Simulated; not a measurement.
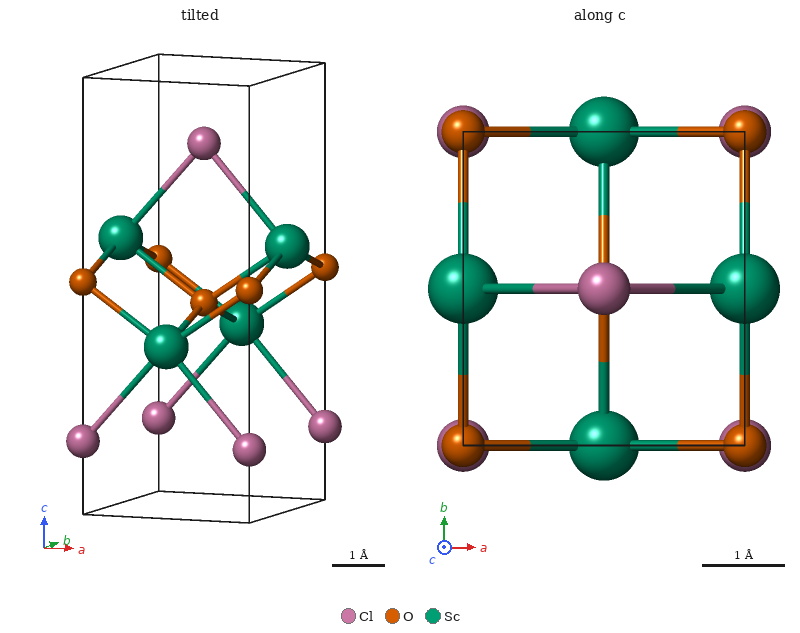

The structure above is drawn in ball-and-stick style and viewed slightly off an axis and along the c axis. The parallelepiped is the conventional unit cell. Cell: a = 3.46 Å, b = 3.85 Å, c = 8.48 Å, α = 90.00°, β = 90.00°, γ = 90.00°.

Note that this is a generated cell, made by putting these elements into a known structure type (the compound may or may not exist in this form), and that it hasn't been relaxed. It was run through an electronic-structure code as a DFT input.

Question: What is this?

Answer: Its composition is ScClO. The symmetry is that of Pmmn (No. 59), on a primitive orthorhombic lattice. The cell has 6 atoms, namely 2 Sc, 2 Cl, 2 O. The coordination shell of Cl holds two Sc in a bent arrangement at about 2.6 Å. About every O there are four Sc at about 2.0 to 2.1 Å. The neighbours of Sc are four O and two Cl (about 2.0 to 2.1 Å to O, 2.6 Å to Cl). The contacts within bonding distance build ScClO layers parallel to (001).

Results below were computed with DFT, PAW plane waves, r2SCAN; the settings were 500 eV cutoff, a 7×7×3 k-point grid, Fermi-Dirac smearing of 0.1 eV, no spin polarisation.

Question: Does it come out as a metal, or with a gap?

Answer: An insulator at this level, with a gap of 4.12 eV on the k-mesh.

Question: Predict the Bader charges.

Answer: Sc +2.07 e; Cl -0.71 e; O -1.36 e.

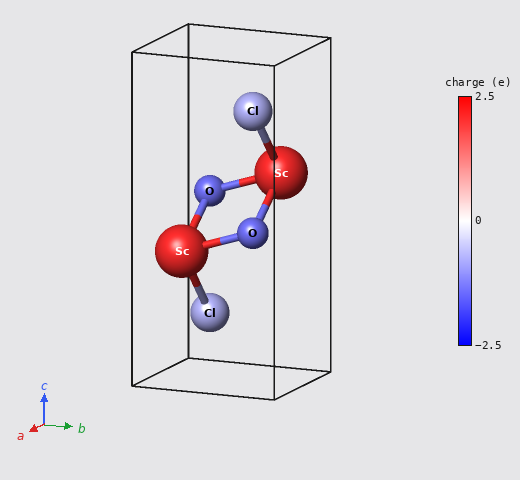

The atoms coloured by those charges. The run's cell of 6 atoms is drawn, so axes and origin can differ from the first picture.

Question: Can this geometry be taken as optimised?

Answer: No. The largest force is 1.82 eV/Å, on Sc. The pressure is 2.4 GPa. The stress isn't hydrostatic: its largest component is 7.0 GPa in size.

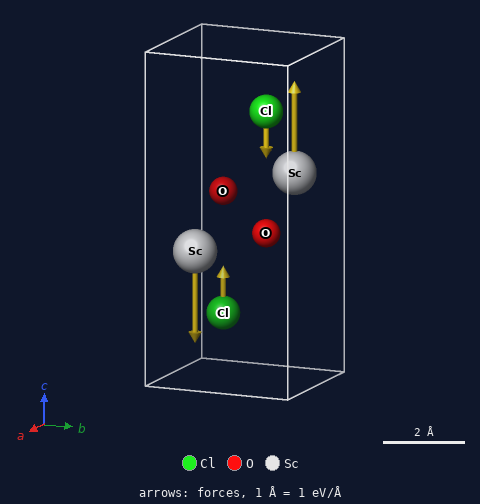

The forces as arrows. The run's cell of 6 atoms is drawn, so axes and origin can differ from the first picture.

Run time: the run behind this (6 atoms in its input) took 44 s (wall time) on one thread (processor not recorded). The program was a development build.
